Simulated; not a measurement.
Consider ZrO2.

Input

```
crystal:
  lattice:
    - [0.0904221561, 2.6351357429, 2.6351357429]
    - [2.6351357429, 0.0904221561, 2.6351357429]
    - [2.6351357429, 2.6351357429, 0.0904221561]
  atoms:
    - { symbol: Zr, position: [0.0, 0.0, 0.0] }
    - { symbol: O, position: [0.248792281, 0.248792281, 0.248792281] }
    - { symbol: O, position: [0.751207719, 0.751207719, 0.751207719] }
kpoints:
  mp_grid: { grid: [8, 8, 8] }
  band_path:
    path:
      - [0.0, 0.0, 0.0]
      - [0.5, 0.0, 0.5]
      - [0.625, 0.25, 0.625]
      - [0.375, 0.375, 0.75]
      - [0.5, 0.5, 0.5]
      - [0.5, 0.25, 0.75]
    npoints: 1
hamiltonian:
  xc: r2scan
scf:
  occupations: { method: fixed }
  n_extra_bands: 4
output:
  forces: true
  stress: true
  eigenvalues: true
  write_density: true
  write_potential: true
  elf: true
  volumetric_format: npy
```

Launched as:

```sh
dft run input.yaml --threads 4 --pin off --max-ram 3686MiB --backend cpu --events-out ev --progress --plain --runs-dir out
```

Below, planes, directions and counts refer to the conventional cell (a = 3.60 Å, b = 3.60 Å, c = 9.28 Å, α = 90.00°, β = 90.00°, γ = 120.00°).

Space group R-3m; started from the fluorite prototype, which need not be the ambient phase; changed on purpose from its base cell (shear 111 strain +5.3%); computed pressure about −12 GPa in this cell.

Level of theory: DFT, r2SCAN, plane waves, PAW.

> Predict the valence pseudo-density and electron localisation function between the atoms.

Zr–O (2.31 Å): the density is about 0.4 e/Å³ at the midpoint; the ELF peaks at about 0.85 in the valence shell of O, 0.7 Å from its nucleus, and drops to about 0.15 between the two atoms (no shared electron pair shows on this line).

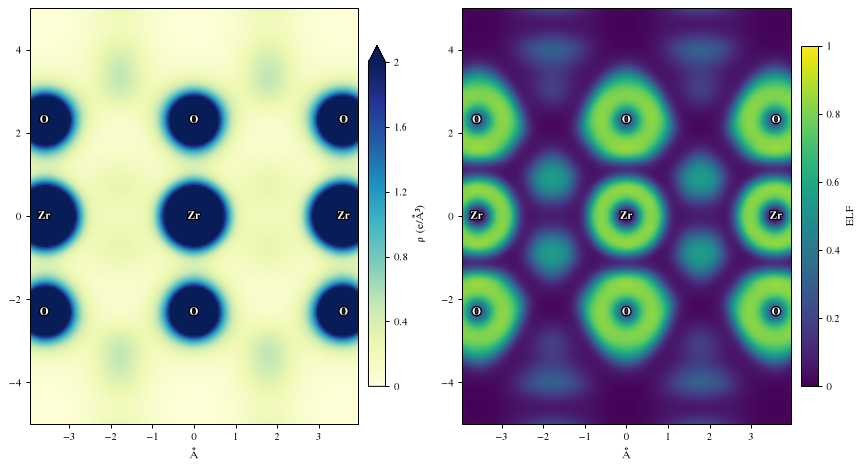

Computed valence pseudo-density and electron localisation function on the (010) plane of the conventional cell, in this order. 

Time and hardware: the r2SCAN single point behind this (3 atoms in its input) needed 1.5 s (wall time) on 4 threads (processor not recorded). The program was a development build.
